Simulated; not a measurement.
System: rocksalt AgBr, space group Fm-3m (No. 225), 2 atoms in the primitive cell, relaxed with r2SCAN; unstrained, cubic a = 5.785 Å. The cell is strained along z with the other two lengths held; symmetry fixes the atoms. Points keep the names of the unstrained cell; those that the strain makes unlike carry their directions on the cubic axes x, y, z. Level of theory: PBE, built-in PAW set, no spin polarisation, no spin-orbit coupling, 8×8×8 k mesh, 420 eV cutoff, Fermi-Dirac smearing of 0.02 eV.

At 0 % the lowest conduction levels at the points plotted lie 0.68 eV (Γ), 1.65 eV (X [001]) and 1.65 eV (X [100]/[010]) above the valence top at L.

How does each level move from −3.04 % to +2 %?

Γ goes from 0.58 through a maximum of 0.68 eV near 0 % to 0.63 eV, X [001] rises by 0.18 eV and X [100]/[010] goes from 1.51 through a maximum of 1.65 eV near 0 % to 1.62 eV. Unstrained, the X points are equivalent. At −3.04 % the lowest conduction level is 1.47 eV at X [001] and 1.51 eV at X [100]/[010] above the valence top, a splitting of 0.04 eV, or 14 meV for each 1 % of strain on average. The lowest is the one at Γ, over the whole range, so among these points the gap stays indirect.

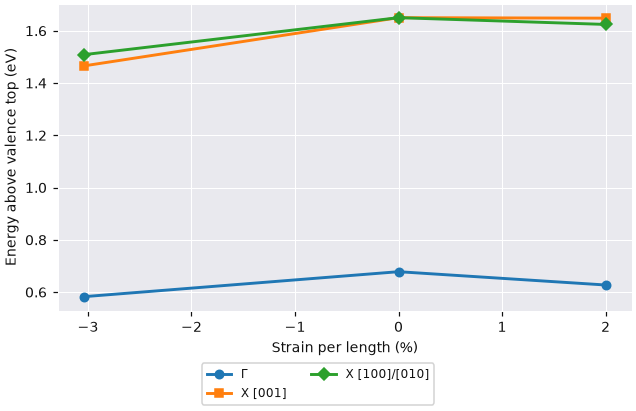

Lowest conduction level at each named k point, counted from the valence-band top at L.

| strain | Γ (eV) | X [001] (eV) | X [100]/[010] (eV) |
| --- | --- | --- | --- |
| −3.04 % | 0.58 | 1.47 | 1.51 |
| 0 % | 0.68 | 1.65 | 1.65 |
| +2 % | 0.63 | 1.65 | 1.62 |

The strain splits the twofold valence top at L, and levels count from its highest part. Spin-orbit coupling is left out, which matters for Br. LDA, GGA and most meta-GGA functionals understate gaps.

Timing: 3 timed runs behind this (PBE single point; inputs of 2 atoms) needed 0.84 to 6.2 s of wall time each, on 2 to 4 threads of Arm Neoverse V2 (where recorded). Launch command of the longest: `dft run input.yaml --threads 2 --pin off --max-ram 2211MiB --backend cpu --events-out ev --progress --plain --runs-dir out`. Some hosts were shared, so the times are rough. The program was a development build.
